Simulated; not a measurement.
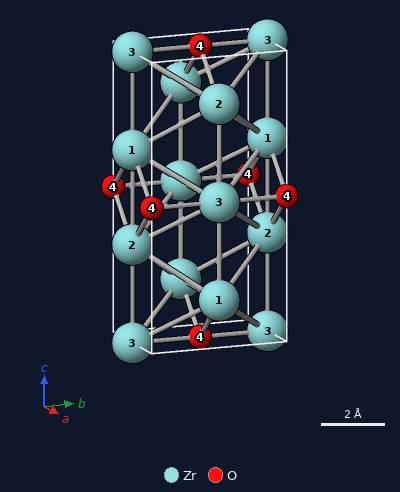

*The structure (ball-and-stick view of the cell 2 times as large as that of the calculation, set on its symmetry axes, seen slightly off an axis; atoms are numbered from 1 in the order of the input).*

Near neighbours in the crystal (not all of them lie inside the picture): Zr has 2 O at 2.25 to 2.31 Å and 12 Zr at 3.09 to 3.29 Å; O has 6 Zr at 2.25 to 2.31 Å.

**Run report: Zr$_{3}$O, single-point calculation**

The run: single-point calculation of Zr$_{3}$O (4 atoms in the cell). Method and program: DFT, PBE, plane waves, PAW, no spin polarisation.

The structure was made by a generator, so it may or may not be a known phase. Figures and captions count atoms from 1; the log counts them from 0 in places.

Log
```
basis.fft_grid_basis auto: the FFT boxes are laid along the combinations [[1, 0, 1], [0, 1, 1], [0, 0, 1]] of the cell's own vectors, 4.628, 3.286 and 5.533 Å long. The dense box has 32×24×40 points. Along the cell's own vectors, as sized, it would have 40×40×40, 2.08 times as many. Of the 8 symmetry operations that the crystal satisfies within crystal.symmetry.tolerance (time reversal apart; of a slab, those that keep its plane) the dense box along the cell's own vectors carries 8, and the one as laid loses 6 of those. basis.fft_grid_basis: typed keeps the cell's own vectors: state it where this run's energies or levels are differenced outside the engine with another run's, or held beside a run that keeps those vectors.
Engine: dft, aarch64-unknown-linux-gnu
Pseudopotentials: kind: paw
Pseudopotential: Zr, paw, valence charge 12, recommended cutoff 420 eV (normal), Zr.paw
Pseudopotential: O, paw, valence charge 6, recommended cutoff 420 eV (normal), O.paw
Functional definition: PBE
  parameter kappa = 0.804
  parameter beta = 0.06672455060314922
  exchange = pbe_x(kappa = kappa, mu = beta*pi^2/3)
  correlation = pbe_c(beta = beta)
Crystal: 4 atoms, lattice volume = 72.222 Å³
Basis set: ecut = 420 eV, 1449 PW (Γ), FFT grids on a1+a3, a2+a3, a3, exchange–correlation on 64×48×80 points (8 copies of the dense FFT grid, shifted against one another)
Bands: 26, of which v1, the nominal top of the filled ones, is band 21 counted from 1 (20 counted from 0)
Symmetry: 8 space group operations
Space group: Immm (ITA 71), of the structure as read, at distance tolerance 4.2e-5 Å
k-points: 865 of 5832
Non-local potential: Zr, projectors of the file, l = 0: 3, l = 1: 2, l = 2: 2, l = 3: 2
Non-local potential: O, projectors of the file, l = 0: 2, l = 1: 2, l = 2: 1
PAW form: soft (Blöchl's): semilocal exchange-correlation on the pseudo side does not see the compensation charge
PAW one-centre angular grid: Zr, 590 points (default); XC on 64 Gauss nodes
PAW one-centre angular grid: O, 110 points (default); XC on 64 Gauss nodes
Initial density: superposition of atomic densities (neutral atoms: chi_scale 0, normalization atom), corrected by the library's trained network
Initial wavefunctions: pseudopotential atomic-orbital guess
Functional: x = pbe(κ = 0.804, μ = 0.2195149727645171), c = pbe(β = 0.06672455060314922)
SCF iter   1: F=—  HF=-13121.790386 eV  |F-HF|=—  |Δ(HF+E_count)|=         —  Δρ=6.49e-3  dr2=4.46e-2  ethr=1.77e-3  ⟨swp⟩=4.0  Hψ=83084  notcnv=0
preconditioner: auto → Kerker (q_TF=auto, 2.493 Å⁻¹)  [metal: Δε(μ)=0.002 eV  Ē_g=5.005 eV  σ=0.100 eV  W_gap=0.02  n_scr=18 (ndim 8)  ℏωp=17.5 eV  f_vac=0.000  D(μ)=3.04/eV (n_scr^D=34)]
SCF iter   2: F=—  HF=-13121.784094 eV  |F-HF|=—  |Δ(HF+E_count)|=   6.29e-3  S|Δr|=    0.00e0  Δρ=3.08e-3  dr2=8.03e-3  ethr=1.06e-4  ⟨swp⟩=1.7  Hψ=30694  notcnv=0  defer=1
SCF iter   3: F=—  HF=-13121.783405 eV  |F-HF|=—  |Δ(HF+E_count)|=   6.90e-4  S|Δr|=    0.00e0  Δρ=1.41e-3  dr2=2.61e-3  ethr=1.91e-5  ⟨swp⟩=1.9  Hψ=27337  notcnv=0  defer=1
SCF iter   4: F=—  HF=-13121.782972 eV  |F-HF|=—  |Δ(HF+E_count)|=   4.33e-4  S|Δr|=    0.00e0  Δρ=3.96e-4  dr2=1.20e-4  ethr=6.21e-6  ⟨swp⟩=2.0  Hψ=28957  notcnv=0  defer=1
SCF iter   5: F=—  HF=-13121.782954 eV  |F-HF|=—  |Δ(HF+E_count)|=   1.77e-5  S|Δr|=    0.00e0  Δρ=1.57e-4  dr2=1.36e-5  ethr=2.86e-7  ⟨swp⟩=2.0  Hψ=29746  notcnv=0  defer=1
SCF iter   6: F=—  HF=-13121.782961 eV  |F-HF|=—  |Δ(HF+E_count)|=   6.44e-6  S|Δr|=    0.00e0  Δρ=2.37e-5  dr2=4.12e-7  ethr=3.25e-8  ⟨swp⟩=2.0  Hψ=28549  notcnv=0  defer=1
SCF iter   7: F=-13121.782961 eV  HF=-13121.782961 eV  |F-HF|=5.58e-9  |Δ(HF+E_count)|=   6.74e-9  S|Δr|=    0.00e0  Δρ=4.50e-6  dr2=1.61e-8  ethr=2.38e-10  ⟨swp⟩=5.9  Hψ=93734  notcnv=0
SCF 1 converged in 7 iterations: F = -13121.782961 eV  dr2 = 1.61e-8
  greatest PAW one-centre occupation: 0.996 electrons in one spin orbital (limit 2), on the Zr atom at site 2 (counted from 0), in its partial waves of l = 0
```

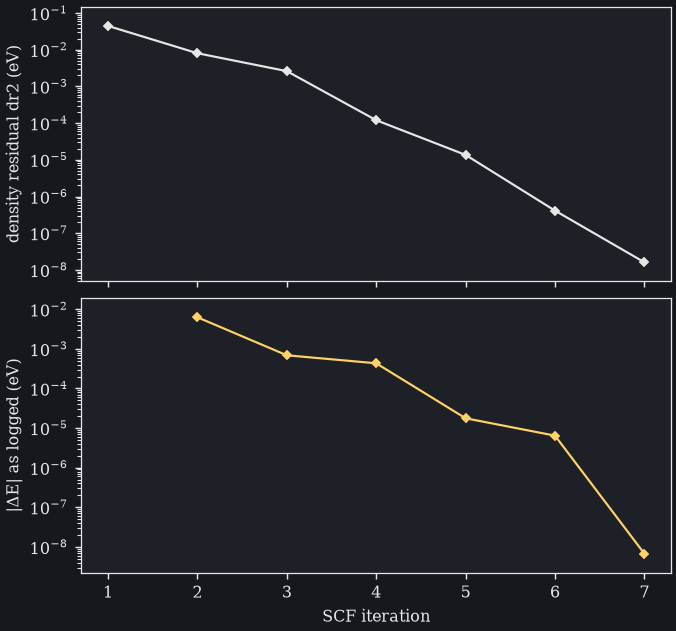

*Convergence of the self-consistent field: density residual dr2 and size of the energy change against the SCF iteration.*

The residual falls at every step.

```
SCF converged after 7 iterations
Stability not checked: this state was not tested for a lower state beside it, because cold or Methfessel-Paxton smearing, or corrected tetrahedra, fill the levels in a way that the test cannot read (fill_not_monotonic; see scf.lower_state_search)
Free energy (F): -13121.782961 eV
Harris-Foulkes:  -13121.782961 eV  (|F-HF|=5.58e-9)
Internal energy: -13121.782616 eV  (E = F + TS)
E sigma→0 (E₀):  -13121.782874 eV
Entropy (-TS):   -0.000345 eV (-0.086 meV/atom)
Fermi energy:    14.710241 eV
--- Per-component energies (eV) ---
  E_band       = -256.345186
  E_kinetic    = 1176.735794
  E_local      = -2212.159327  (includes V_loc(G=0)·N_el)
  E_nonlocal   = 287.093137
  E_hartree    = 718.558042
  E_xc         = -560.018085
  E_vxc        = -668.751024  (∫ρ·V_xc dr)
  E_paw        = -9019.809542  (= ΣΔE_a)
  E_vpaw       = -276.380584  (= ΣTr[D̂ρ^β])
  E_aug_tail   = 0.002494  (compensation charges beyond the density's cutoff)
  E_ewald      = -3512.185129
  E_smearing   = -0.000345  (= −TS)
  E_closure    = 0.000000  (closes the sum)
  Σ components = -13121.782961   (vs F -13121.782961, Δ=0.00e0)
--- Forces (eV/Å), atoms counted from 1 ---
  atom   1  Zr     0.00000000     0.00000000    -0.00517508
  atom   2  Zr     0.00000000     0.00000000     0.00517508
  atom   3  Zr     0.00000000     0.00000000     0.00000000
  atom   4  O      0.00000000     0.00000000     0.00000000
  max |Σ_I F_I| component: 0.00e0 eV/Å
--- Stress (GPa, compression-positive) ---
        0.021853       0.000000       0.000000
        0.000000       0.022688       0.000000
        0.000000       0.000000      -0.051127
  P = ⅓ Tr σ = -0.0022 GPa (-0.022 kbar)
--- Band table (eV; the first three rows and the last of 865) ---
  k-point 0: bands = ["-34.2854", "-34.1377", "-34.0707", "-12.7998", "-12.5603", "-12.3624", "-12.3247", "-12.1426", "-12.1415", "-11.8617", "-11.8406", "-11.7926", "-5.7002", "7.7971", "8.1992", "8.6835", "10.1309", "13.1282", "13.6879", "14.5723", "15.0634", "15.1463", "15.5126", "15.6479", "16.2832", "16.9589"]
  k-point 1: bands = ["-34.2819", "-34.1376", "-34.0710", "-12.8166", "-12.5303", "-12.3948", "-12.2908", "-12.1605", "-12.1450", "-11.8827", "-11.8487", "-11.7952", "-5.6822", "7.8165", "8.1527", "8.6288", "10.2596", "13.1964", "13.6618", "14.4900", "14.9763", "15.1701", "15.4014", "15.7225", "16.1495", "17.0642"]
  k-point 2: bands = ["-34.2720", "-34.1372", "-34.0717", "-12.8460", "-12.4681", "-12.4282", "-12.2685", "-12.2105", "-12.1395", "-11.9503", "-11.8591", "-11.8025", "-5.6325", "7.8689", "8.0401", "8.4818", "10.6031", "13.3831", "13.5862", "14.2803", "14.7348", "15.2494", "15.2507", "15.8703", "15.8999", "17.1788"]
  k-point 864: bands = ["-34.2070", "-34.2047", "-34.0836", "-12.7153", "-12.6802", "-12.2723", "-12.2424", "-12.0551", "-12.0241", "-12.0100", "-11.9788", "-11.8600", "-5.6604", "7.5899", "8.1654", "8.7354", "11.4668", "12.2352", "12.4000", "14.2152", "14.6903", "14.8232", "15.8655", "16.4039", "16.5379", "17.1981"]
```

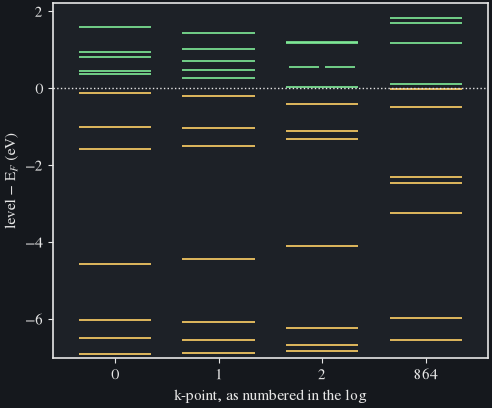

*Kohn–Sham levels near the Fermi level (dotted) at the few k-points that the log prints; levels within 0.02 eV of each other stand side by side.*

The system is metallic on the full mesh.

This output came from the following input.

Input file
```yaml
crystal:
  lattice:
    - [-1.6429472, 2.3137953, 4.7496726]
    - [1.6429472, -2.3137953, 4.7496726]
    - [1.6429472, 2.3137953, -4.7496726]
  atoms:
    - { symbol: Zr, position: [0.662514, 0.162514, 0.5] }
    - { symbol: Zr, position: [0.337486, 0.837486, 0.5] }
    - { symbol: Zr, position: [0.0, 0.5, 0.5] }
    - { symbol: O, position: [0.5, 0.5, 0.0] }
basis:
  ecutwfc: 420
kpoints:
  mp_grid: { grid: [18, 18, 18] }
hamiltonian:
  xc: pbe
scf:
  occupations: { method: methfessel_paxton, width: 0.1 }
output:
  forces: true
  eigenvalues: true
  stress: true
```

Launched with:
```bash
dft run input.yaml --threads 1 --pin off --max-ram 3072MiB --backend cpu --events-out ev --progress --plain --runs-dir out
```

Results in brief

| quantity | value |
| --- | --- |
| outcome | converged |
| space group (tolerance 0.01 Å) | Immm (71) |
| electrons treated | 42 |
| free energy | −13121.7830 eV |
| Fermi energy | 14.710 eV |
| gap on the k-point mesh | none (metallic) |
| pressure | 0.00 GPa |
| largest force (length of the vector) | 0.005 eV/Å |
| hardware | 1 thread of Arm Neoverse V2, 24 GiB of memory available, shared host |
| wall time | 72 s |
| peak memory | 1.3 GiB |

Settings noted for this run: scf.occupations.method set to methfessel_paxton (from gaussian).
